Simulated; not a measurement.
# Geometry relaxation, with input and output: FeB9N9 (part 1 of 3)

The run: geometry relaxation of FeB9N9 (slab, 19 atoms in the cell). Method and program: DFT PBEsol, scalar-relativistic, plane waves, PAW, spin-polarised.

It belongs to a series of runs on one base structure; here: end point B relaxed. Figures and captions count atoms from 1; the log counts them from 0 in places.

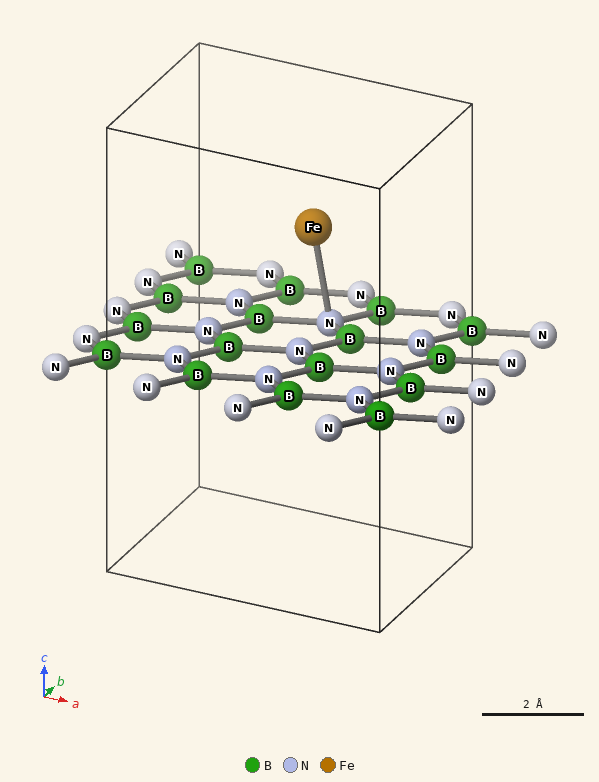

The input geometry (ball-and-stick view of the cell of the calculation, with the vacuum cut short, seen slightly off an axis; neighbours outside the cell are drawn fainter).

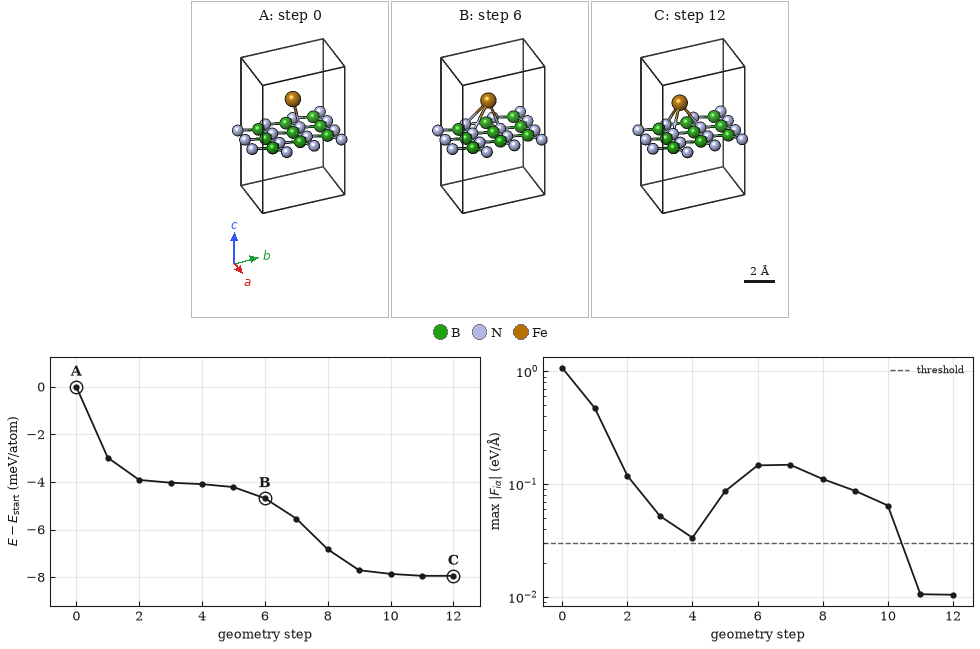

Frames of the relaxation (ball-and-stick view of the cell of the calculation, with the vacuum cut short (origin shifted), with bonded neighbours outside it, seen slightly off an axis) above the curves, on which the letters mark them (the first geometry is step 0 here and step 1 in the log).

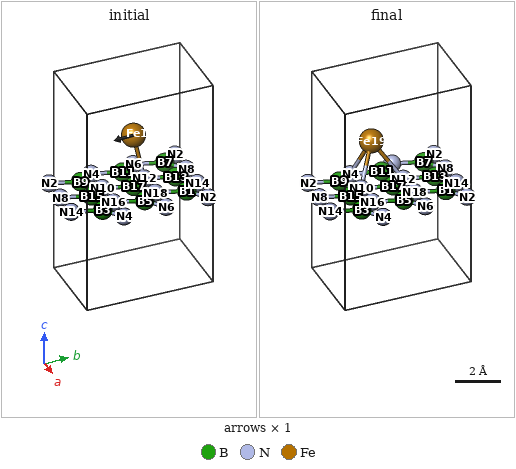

Before (left) and after (right) the relaxation, at one scale (ball-and-stick view of the cell of the calculation, with the vacuum cut short (origin shifted), with bonded neighbours outside it, seen slightly off an axis). The black arrows give the displacements, at true length. After 12 geometry steps the energy has fallen by 7.9 meV per atom. Largest force component: 1.1 eV/Å at the start, 0.01 eV/Å at the end. The atom that moves furthest is Fe19 (0.95 Å). By element the largest moves are Fe 0.95 Å, B 0.07 Å, N 0.06 Å. The cell stays as it was. Distances before and after: N10–Fe19 2.925 → 2.343 Å, N12–Fe19 2.087 → 2.344 Å, B11–N12 1.449 → 1.461 Å, B13–N14 1.449 → 1.444 Å. Among the angles that change: B13–N12–Fe19 103.4° → 127.5°, B11–N12–Fe19 83.4° → 70.5°. (Atoms are counted from 1 in the order of the input.)

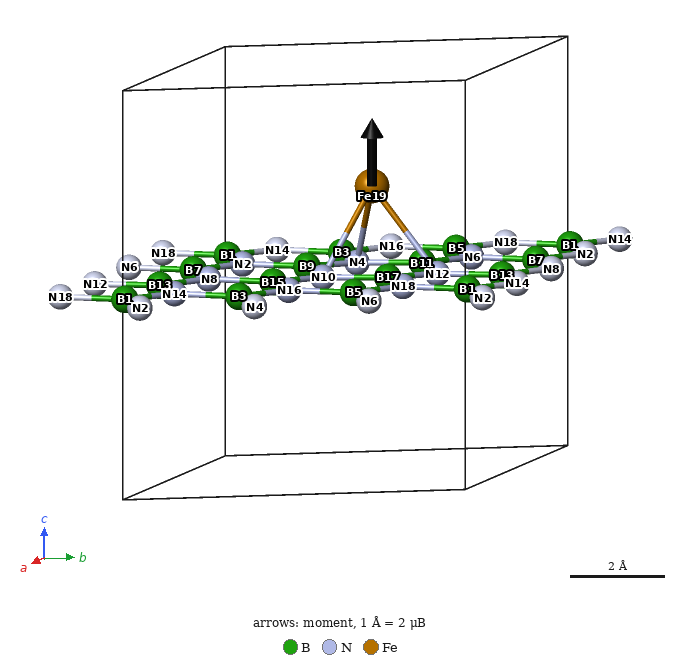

Magnetic moments of the sites as black arrows (ball-and-stick view of the cell of the calculation, with the vacuum cut short, seen slightly off an axis; neighbours outside the cell are drawn fainter; atoms are numbered from 1 in the order of the input); small moments hardly show. The run is collinear, so the axis drawn is arbitrary. Site moments: Fe19 (2.95 μB). They are counted near the atoms and needn't add up to the moment of the cell.

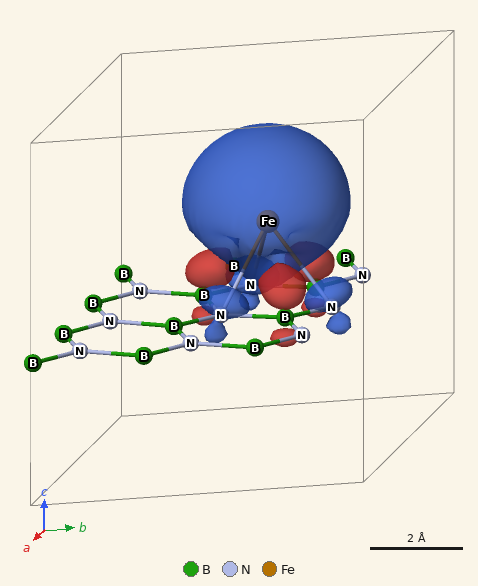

Isosurfaces of the magnetisation density (up minus down) at +0.015 (blue) and −0.015 e/Å³ (red), seen slightly off an axis. Sticks mark near contacts. The spin density sits on Fe: +2.9 μB in one cell of 19 atoms: a single local moment. The cell of the calculation (19 atoms) carries 4.0 μB net. In a PAW calculation such maps are meaningful between the atoms, not at the nuclei.

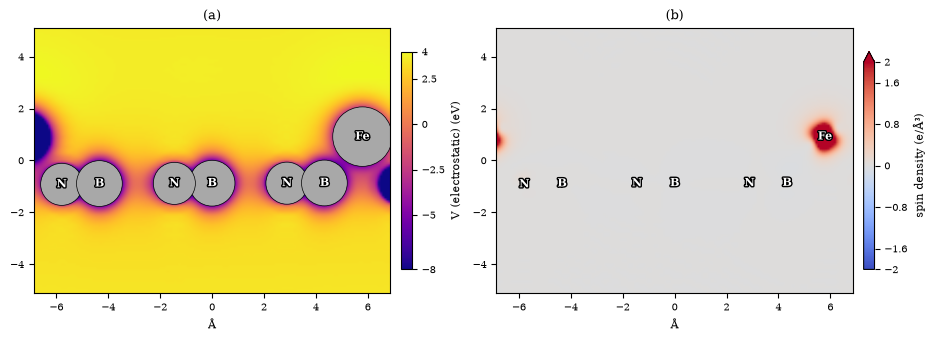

(a) electrostatic potential (local pseudopotential plus Hartree) felt by an electron; (b) spin density on the (110) plane of the calculation cell, a cut from vacuum to vacuum. Grey discs, where drawn, cover atomic cores. The section cuts through B, N and Fe sites. The spin density sits on Fe: +2.9 μB in one cell of 19 atoms: a single local moment. The cell of the calculation (19 atoms) carries 4.0 μB net.

These pictures come from the run below.

Input:
```yaml
crystal:
  lattice:
    - [7.53, 0.0, 0.0]
    - [-3.765, 6.521171, 0.0]
    - [0.0, 0.0, 12.0]
  atoms:
    - { symbol: B, position: [0.0, 0.0, 0.08333333] }
    - { symbol: "N", position: [0.22222222, 0.11111112, 0.08333333] }
    - { symbol: B, position: [1.0e-08, 0.33333335, 0.08333333] }
    - { symbol: "N", position: [0.22222223, 0.44444446, 0.08333333] }
    - { symbol: B, position: [1.0e-08, 0.6666667, 0.08333333] }
    - { symbol: "N", position: [0.22222224, 0.77777781, 0.08333333] }
    - { symbol: B, position: [0.33333333, 0.0, 0.08333333] }
    - { symbol: "N", position: [0.55555556, 0.11111112, 0.08333333] }
    - { symbol: B, position: [0.33333334, 0.33333335, 0.08333333] }
    - { symbol: "N", position: [0.55555557, 0.44444446, 0.08333333] }
    - { symbol: B, position: [0.33333335, 0.6666667, 0.08333333] }
    - { symbol: "N", position: [0.55555557, 0.77777781, 0.08333333] }
    - { symbol: B, position: [0.66666667, 0.0, 0.08333333] }
    - { symbol: "N", position: [0.88888889, 0.11111112, 0.08333333] }
    - { symbol: B, position: [0.66666667, 0.33333335, 0.08333333] }
    - { symbol: "N", position: [0.8888889, 0.44444446, 0.08333333] }
    - { symbol: B, position: [0.66666668, 0.6666667, 0.08333333] }
    - { symbol: "N", position: [0.88888891, 0.77777781, 0.08333333] }
    - { symbol: Fe, position: [0.51851853, 0.70370374, 0.2525], spin: 1.0 }
magnetization:
  spin_polarized: true
basis:
  ecutwfc: 420.0
kpoints:
  mp_grid: { grid: [2, 2, 1] }
hamiltonian:
  xc: pbesol
scf:
  occupations: { method: fermi_dirac, width: 0.02 }
  lower_state_search: "off"
relax:
  f_tol: 0.03
  max_steps: 60
  adjacent_minimum: "off"
output:
  write_density: true
  write_potential: true
  elf: true
  volumetric_format: npy
```

Launched with:
```bash
dft run input.yaml --threads 2 --pin off --max-ram 5120MiB --backend cpu --events-out ev --progress --plain --runs-dir out
```

Output:
```
Engine: dft, aarch64-unknown-linux-gnu
Pseudopotentials: kind: paw
Pseudopotential: B, paw, valence charge 3, recommended cutoff 420 eV (normal), B.paw
Pseudopotential: N, paw, valence charge 5, recommended cutoff 420 eV (normal), N.paw
Pseudopotential: Fe, paw, valence charge 16, recommended cutoff 420 eV (normal), Fe.paw
Functional definition: PBEsol
  exchange = pbesol_x
  correlation = pbesol_c
Crystal: 19 atoms, lattice volume = 589.253 Å³
Basis set: ecut = 420 eV, 11561 PW (Γ), exchange–correlation on 108×108×162 points (8 copies of the dense FFT grid, shifted against one another)
Bands: 64, of which v1, the nominal top of the filled ones, is band 44 counted from 1 (43 counted from 0)
Symmetry: 2 space group operations
Space group: Cm (ITA 8), of the structure as read, at distance tolerance 8.4e-5 Å
Magnetic group: BNS 8.32 (UNI 39), of the structure as read, at distance tolerance 8.4e-5 Å
k-points: 3 of 4
Non-local potential: B, projectors of the file, l = 0: 2, l = 1: 2, l = 2: 1
Non-local potential: N, projectors of the file, l = 0: 2, l = 1: 2, l = 2: 1
Non-local potential: Fe, projectors of the file, l = 0: 3, l = 1: 2, l = 2: 3, l = 3: 1
PAW form: soft (Blöchl's): semilocal exchange-correlation on the pseudo side does not see the compensation charge
PAW frozen core: B, regenerated for the run's functional, and the local potential with it (the file was generated under x = pbe(κ = 0.804, μ = 0.2195149727645171), c = pbe(β = 0.06672455060314922))
PAW frozen core: N, regenerated for the run's functional, and the local potential with it (the file was generated under x = pbe(κ = 0.804, μ = 0.2195149727645171), c = pbe(β = 0.06672455060314922))
PAW frozen core: Fe, regenerated for the run's functional, and the local potential with it (the file was generated under x = pbe(κ = 0.804, μ = 0.2195149727645171), c = pbe(β = 0.06672455060314922))
PAW one-centre angular grid: B, 110 points (default); XC on 64 Gauss nodes
PAW one-centre angular grid: N, 110 points (default); XC on 64 Gauss nodes
PAW one-centre angular grid: Fe, 590 points (default); XC on 64 Gauss nodes
Initial density: superposition of atomic densities (neutral atoms: chi_scale 0, normalization atom)
Starting moments: Σ|m| = 1 μB on 1 of 19 sites
Initial wavefunctions: pseudopotential atomic-orbital guess
Functional: x = pbesol(κ = 0.804, μ = 0.12345679012345678), c = pbesol(β = 0.046)
SCF iter   1: F=—  HF=-9263.944893 eV  |F-HF|=—  |Δ(HF+E_count)|=         —  Δρ=5.52e-2 (↑5.52e-2 ↓4.48e-2)  dr2=5.30e1  dr2_m=1.80e0  M=2.000 μB ∫|m|=2.091 μB  β_m=1.00  ethr=3.10e-3  ⟨swp⟩=10.0  Hψ=2050  notcnv=0  defer=21
preconditioner: auto → Resta (q_TF=auto, 1.987 Å⁻¹)  ε∞=1.8  [insulator: Δε(μ)=0.064 eV  Ē_g=15.185 eV  σ=0.020 eV  W_gap=0.66  n_scr=84 (ndim 8)  ℏωp=13.6 eV  f_vac=0.599  D(μ)=11.11/eV (n_scr^D=66)  ε∞_Penn≈1.8  vacuum switching on, ρ_ref=1.7e-2 e/Å³]
spin=Collinear: Resta preconditioning applied to the charge; magnetization (m = ρ↑ − ρ↓) channel mixes plain (no charge-response kernel on spin).
SCF iter   2: F=—  HF=-9252.453700 eV  |F-HF|=—  |Δ(HF+E_count)|=    1.15e1  Δρ=5.21e-2 (↑3.88e-2 ↓5.21e-2)  dr2=5.75e1  dr2_m=6.99e-1  M=2.005 μB ∫|m|=3.093 μB  β_m=1.00  ethr=3.10e-3  ⟨swp⟩=4.0  Hψ=844  notcnv=0  defer=73
SCF iter   3: F=—  HF=-9256.175774 eV  |F-HF|=—  |Δ(HF+E_count)|=    3.72e0  Δρ=9.65e-2 (↑3.52e-2 ↓9.65e-2)  dr2=1.10e2  dr2_m=6.05e0  M=0.548 μB ∫|m|=0.717 μB  β_m=0.30  ethr=3.10e-3  ⟨swp⟩=4.3  Hψ=933  notcnv=0  defer=76
SCF iter   4: F=—  HF=-9247.282259 eV  |F-HF|=—  |Δ(HF+E_count)|=    8.89e0  Δρ=1.79e-2 (↑1.76e-2 ↓1.79e-2)  dr2=5.18e0  dr2_m=2.77e-1  M=2.000 μB ∫|m|=2.254 μB  β_m=1.00  ethr=3.10e-3  ⟨swp⟩=3.7  Hψ=816  notcnv=0  defer=80
SCF iter   5: F=—  HF=-9246.870415 eV  |F-HF|=—  |Δ(HF+E_count)|=   4.12e-1  Δρ=3.70e-2 (↑1.19e-2 ↓3.70e-2)  dr2=5.24e0  dr2_m=2.73e0  M=3.796 μB ∫|m|=3.834 μB  β_m=1.00  ethr=3.10e-3  ⟨swp⟩=4.8  Hψ=792  notcnv=0  defer=74
SCF iter   6: F=—  HF=-9246.438893 eV  |F-HF|=—  |Δ(HF+E_count)|=   4.32e-1  Δρ=8.20e-3 (↑8.20e-3 ↓5.88e-3)  dr2=7.31e-1  dr2_m=5.70e-2  M=4.000 μB ∫|m|=4.061 μB  β_m=0.30  ethr=3.10e-3  ⟨swp⟩=3.5  Hψ=743  notcnv=0  defer=76
SCF iter   7: F=—  HF=-9246.820707 eV  |F-HF|=—  |Δ(HF+E_count)|=   3.82e-1  Δρ=1.26e-2 (↑3.81e-3 ↓1.26e-2)  dr2=4.29e-1  dr2_m=3.35e-1  M=3.209 μB ∫|m|=3.373 μB  β_m=0.30  ethr=8.31e-4  ⟨swp⟩=3.3  Hψ=665  notcnv=0  defer=76
Mixer restart at iter 7: flushing history
spin-set hold released at iteration 7 (site moments contracting): the magnetisation degrees of freedom join the quasi-Newton model from the next iteration; the mixer history was flushed
SCF iter   8: F=—  HF=-9247.195325 eV  |F-HF|=—  |Δ(HF+E_count)|=   3.75e-1  Δρ=1.27e-2 (↑5.84e-3 ↓1.27e-2)  dr2=1.90e0  dr2_m=9.16e-2  M=4.000 μB ∫|m|=4.171 μB  β_m=0.17  ethr=4.87e-4  ⟨swp⟩=3.5  Hψ=688  notcnv=0  defer=76  recentre
SCF iter   9: F=—  HF=-9246.998042 eV  |F-HF|=—  |Δ(HF+E_count)|=   1.97e-1  Δρ=5.32e-3 (↑2.54e-3 ↓5.32e-3)  dr2=5.55e-2  dr2_m=6.07e-2  M=3.884 μB ∫|m|=4.004 μB  β_m=0.54  ethr=4.87e-4  ⟨swp⟩=3.0  Hψ=764  notcnv=0  defer=76
SCF iter  10: F=—  HF=-9247.272878 eV  |F-HF|=—  |Δ(HF+E_count)|=   2.75e-1  Δρ=7.05e-3 (↑1.58e-3 ↓7.05e-3)  dr2=7.31e-2  dr2_m=7.91e-2  M=4.000 μB ∫|m|=4.186 μB  β_m=0.70  ethr=6.31e-5  ⟨swp⟩=3.7  Hψ=756  notcnv=0  defer=76
SCF iter  11: F=—  HF=-9247.504375 eV  |F-HF|=—  |Δ(HF+E_count)|=   2.31e-1  Δρ=3.08e-3 (↑2.48e-3 ↓3.08e-3)  dr2=1.57e-1  dr2_m=1.03e-2  M=4.000 μB ∫|m|=4.146 μB  β_m=0.76  ethr=6.31e-5  ⟨swp⟩=4.2  Hψ=735  notcnv=0  defer=76
SCF iter  12: F=—  HF=-9247.492567 eV  |F-HF|=—  |Δ(HF+E_count)|=   1.18e-2  Δρ=1.71e-3 (↑1.31e-3 ↓1.71e-3)  dr2=1.30e-2  dr2_m=9.79e-3  M=4.000 μB ∫|m|=4.196 μB  β_m=0.67  ethr=6.31e-5  ⟨swp⟩=3.5  Hψ=751  notcnv=0  defer=76
SCF iter  13: F=—  HF=-9247.497036 eV  |F-HF|=—  |Δ(HF+E_count)|=   4.47e-3  Δρ=1.66e-3 (↑8.02e-4 ↓1.66e-3)  dr2=1.12e-2  dr2_m=6.67e-3  M=4.000 μB ∫|m|=4.202 μB  β_m=0.79  ethr=1.47e-5  ⟨swp⟩=3.2  Hψ=573  notcnv=0  defer=76
SCF iter  14: F=—  HF=-9247.499896 eV  |F-HF|=—  |Δ(HF+E_count)|=   2.86e-3  Δρ=1.65e-3 (↑5.44e-4 ↓1.65e-3)  dr2=1.22e-2  dr2_m=5.09e-3  M=4.000 μB ∫|m|=4.209 μB  β_m=0.90  ethr=1.28e-5  ⟨swp⟩=2.8  Hψ=406  notcnv=0  defer=76
SCF iter  15: F=—  HF=-9247.500276 eV  |F-HF|=—  |Δ(HF+E_count)|=   3.79e-4  Δρ=1.43e-3 (↑2.73e-4 ↓1.43e-3)  dr2=1.05e-2  dr2_m=3.18e-3  M=4.000 μB ∫|m|=4.214 μB  β_m=0.86  ethr=1.28e-5  ⟨swp⟩=2.8  Hψ=407  notcnv=0  defer=76
SCF iter  16: F=—  HF=-9247.499579 eV  |F-HF|=—  |Δ(HF+E_count)|=   6.97e-4  Δρ=1.18e-3 (↑3.88e-4 ↓1.18e-3)  dr2=5.66e-3  dr2_m=2.80e-3  M=4.000 μB ∫|m|=4.208 μB  β_m=0.34  ethr=1.20e-5  ⟨swp⟩=2.7  Hψ=390  notcnv=0  defer=76
SCF iter  17: F=—  HF=-9247.498993 eV  |F-HF|=—  |Δ(HF+E_count)|=   5.85e-4  Δρ=6.10e-4 (↑4.27e-4 ↓6.10e-4)  dr2=1.09e-3  dr2_m=1.22e-3  M=4.000 μB ∫|m|=4.203 μB  β_m=0.83  ethr=6.43e-6  ⟨swp⟩=2.0  Hψ=398  notcnv=0  defer=76
SCF iter  18: F=—  HF=-9247.499119 eV  |F-HF|=—  |Δ(HF+E_count)|=   1.25e-4  Δρ=9.77e-5 (↑7.26e-5 ↓9.77e-5)  dr2=1.88e-4  dr2_m=6.12e-6  M=4.000 μB ∫|m|=4.209 μB  β_m=0.74  ethr=1.24e-6  ⟨swp⟩=2.5  Hψ=617  notcnv=0  defer=76
SCF iter  19: F=-9247.499071 eV  HF=-9247.499084 eV  |F-HF|=1.28e-5  |Δ(HF+E_count)|=   3.43e-5  Δρ=4.01e-5 (↑2.47e-5 ↓4.01e-5)  dr2=1.74e-5  dr2_m=1.47e-6  M=4.000 μB ∫|m|=4.208 μB  ethr=2.56e-8  ⟨swp⟩=9.8  Hψ=2981  notcnv=0
SCF 1 converged in 19 iterations: F = -9247.499071 eV  dr2 = 1.74e-5
  greatest PAW one-centre occupation: 1.005 electrons in one spin orbital (limit 2), on the Fe atom at site 18 (counted from 0), in its partial waves of l = 1
relax step   1: F+E_penalty+E_count = -9247.49907145 eV  Δ(F+E_penalty+E_count) = +0.000e0 eV  max|allowed force component| = 1.074e0 eV/Å  Δτ_max = 0.0000 Å  (19 SCF iters, dr2 threshold 2.25e-5 eV, accepted)
Initial density: handed on by an earlier stage of this run
Starting moments: Σ|m| = 1 μB on 1 of 19 sites; this step starts from the density that it was given
Initial wavefunctions: those handed on with the density
iter 1 solved again at ethr=3.49e-5 eV; its pass at ethr=3.10e-3 eV (dr2=3.07e-2 eV) is discarded
[...]
preconditioner: auto → Resta (q_TF=auto, 1.987 Å⁻¹)  ε∞=2.1  [insulator: Δε(μ)=0.465 eV  Ē_g=13.061 eV  σ=0.020 eV  W_gap=1.00  n_scr=84 (ndim 8)  ℏωp=13.7 eV  f_vac=0.638  D(μ)=0.00/eV (n_scr^D=0)  ε∞_Penn≈2.1  vacuum switching on, ρ_ref=1.2e-2 e/Å³]
spin=Collinear: Resta preconditioning applied to the charge; magnetization (m = ρ↑ − ρ↓) channel mixes plain (no charge-response kernel on spin).
```

Cost: the PBEsol relaxation behind this (19 atoms in its input) took 1.8 min (wall time) on 2 threads of Arm Neoverse V2. The host was shared with other jobs. The program was a development build.
